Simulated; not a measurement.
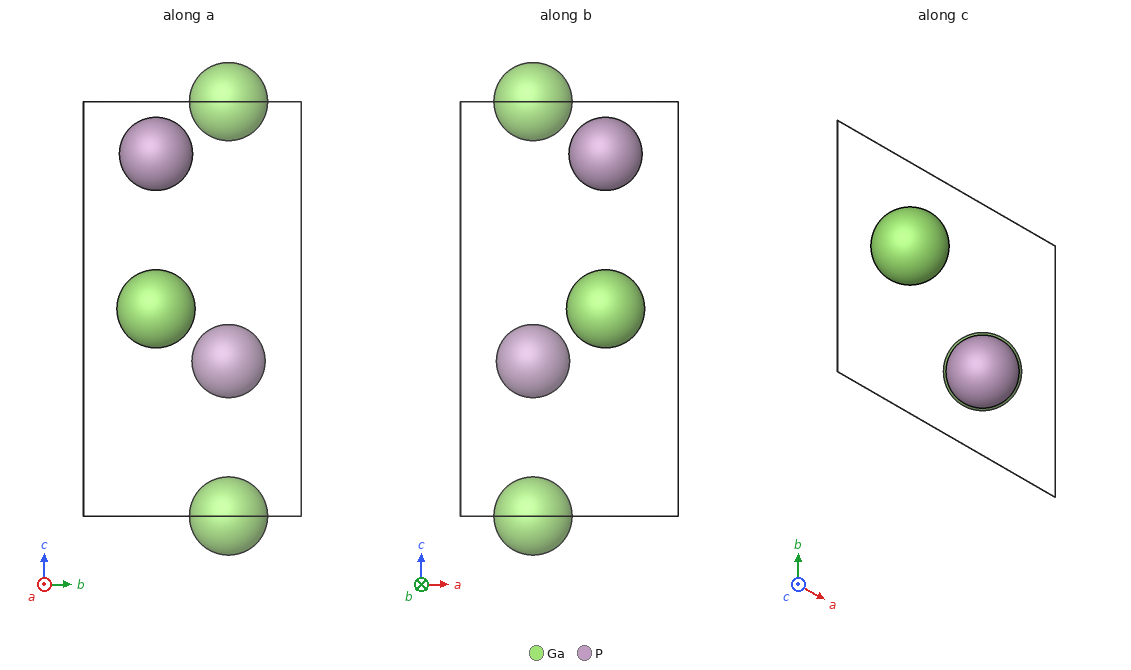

The image is a spheres-only drawing of a crystal, viewed along the a axis, along the b axis and along the c axis. The conventional unit cell is drawn as a box.

Lattice parameters: a = 3.842 Å, b = 3.842 Å, c = 6.337 Å, α = 90.00°, β = 90.00°, γ = 120.00°. Put a along x and b in the xy plane.

**Give the atomic positions as a POSCAR file.**

```
Ga P
1.0
     3.842    0.000    0.000
    -1.921    3.327    0.000
     0.000    0.000    6.337
Ga P
2 2
Direct
  0.3333 0.6667 0.0006
  0.6667 0.3333 0.5006
  0.3333 0.6667 0.3744
  0.6667 0.3333 0.8744
```

Provenance: a structure type filled with these elements by a generator (whether the compound takes this form wasn't checked). Earlier steps of the study may have refined or changed the cell and positions. An electronic-structure calculation with the program was run on it.

The HSE06 single point behind this (4 atoms in its input) needed 23 s of wall time on 4 threads (processor not recorded). Launch command: `dft run input.yaml --threads 4 --pin off --max-ram 3686MiB --backend cpu --events-out ev --progress --plain --runs-dir out`. The program was a development build.
